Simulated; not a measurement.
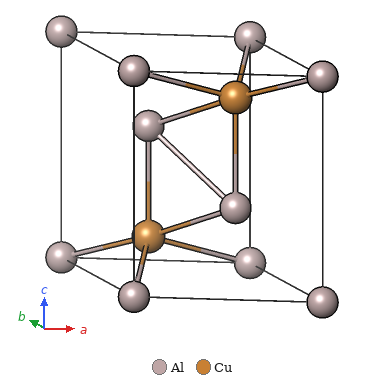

System: Al₃Cu₂, space group P-3m1 (No. 164) (cell built by us, not taken from a database). The picture shows the cell.

The given structure:
```yaml
crystal:
  lattice:
    - [4.14493, 0.00000, 0.00000]
    - [-2.07247, 3.58962, 0.00000]
    - [0.00000, 0.00000, 5.04724]
  atoms:
    - { symbol: Al, position: [0.00000, 0.00000, 0.00000] }
    - { symbol: Al, position: [0.33333, 0.66667, 0.64853] }
    - { symbol: Al, position: [0.66667, 0.33333, 0.35147] }
    - { symbol: Cu, position: [0.33333, 0.66667, 0.15926] }
    - { symbol: Cu, position: [0.66667, 0.33333, 0.84074] }
```

Method: harmonic phonon frequencies at the irreducible points of a q mesh with atoms at rest in the given cell, q in fractions of the reciprocal cell vectors, no long-range term at q = 0, imaginary frequencies are negative, the first points where there are many; plane waves with PAW datasets. Level: PBE, no spin polarisation.

```json
{"setting": "wave cutoff", "value": "420 eV"}
{"setting": "k mesh", "value": "12×12×8"}
{"setting": "occupations", "value": "Fermi–Dirac"}
{"setting": "smearing width", "value": "0.15 eV"}
{"setting": "pressure", "value": "0 GPa"}
{"setting": "phonon method", "value": "linear response"}
{"setting": "q mesh", "value": "2×2×1"}
```

What does the calculation give for the phonon frequencies at several wave vectors (in fractions of the reciprocal vectors of the given cell)?

No frequency is imaginary, so the structure is stable to these displacements at the wave vectors computed. The highest mode among the wave vectors computed lies at 348.1 cm⁻¹, at (0 −0.5 0).

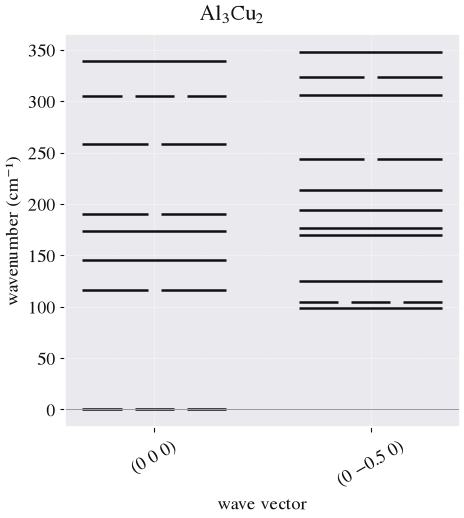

Imaginary frequencies are drawn as negative.

Note: metal sensitive to the k mesh.

The PBE phonon run behind this took 18 min (wall time) on one thread of Arm Neoverse V2, with a peak memory of 1.7 GiB. The command was `dft run input.yaml --threads 1 --pin off --max-ram 2560MiB --backend cpu --events-out ev --progress --plain --runs-dir out`. The host was shared, and the program was a development build.
